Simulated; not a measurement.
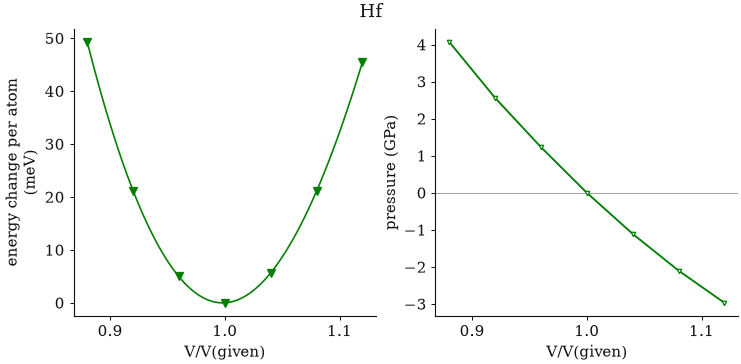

The figure shows the energy change per atom and pressure against V/V(given) for Hf, space group Fd-3m (No. 227).

Cell as given: a = 4.685 Å, b = 4.685 Å, c = 4.685 Å, α = 60.00°, β = 60.00°, γ = 60.00°; 2 atoms.

Calculation: plane-wave DFT, scalar-relativistic PAW made under PBE with cores redone for the functional, no dispersion; the given relaxed cell is scaled uniformly, energy at zero smearing counts from the unscaled cell, pressure at the given Fermi-Dirac smearing is positive in compression. Level: revPBE, no spin polarisation.

- wave cutoff: 420 eV
- smearing width: 0.1 eV
- k mesh: 9×9×9

V(given) is 36.37 Å³/atom.

**How stiff is the solid, and where is its volume at rest?**

A third-order Birch–Murnaghan fit gives V0 = 36.30 Å³/atom, B0 = 29.2 GPa.

**How does the pressure vary with V/V(given)?**

It falls from 4.07 GPa at V/V(given) 0.88 to −2.97 GPa at 1.12, and changes sign near 1.00.

The computed values:

```json
{"V/V(given)": "0.88", "energy change per atom (meV)": "49.29", "pressure (GPa)": "4.07"}
{"V/V(given)": "0.92", "energy change per atom (meV)": "21.12", "pressure (GPa)": "2.56"}
{"V/V(given)": "0.96", "energy change per atom (meV)": "4.99", "pressure (GPa)": "1.23"}
{"V/V(given)": "1.00", "energy change per atom (meV)": "0.00", "pressure (GPa)": "0.00"}
{"V/V(given)": "1.04", "energy change per atom (meV)": "5.64", "pressure (GPa)": "-1.11"}
{"V/V(given)": "1.08", "energy change per atom (meV)": "21.16", "pressure (GPa)": "-2.10"}
{"V/V(given)": "1.12", "energy change per atom (meV)": "45.49", "pressure (GPa)": "-2.97"}
```

Timing: 7 timed runs behind this (revPBE equation of state; inputs of 2 atoms) needed 1.6 to 2.8 s of wall time each (median 1.9 s), on 2 threads of Arm Neoverse V2. The hosts were shared, and the program was a development build.
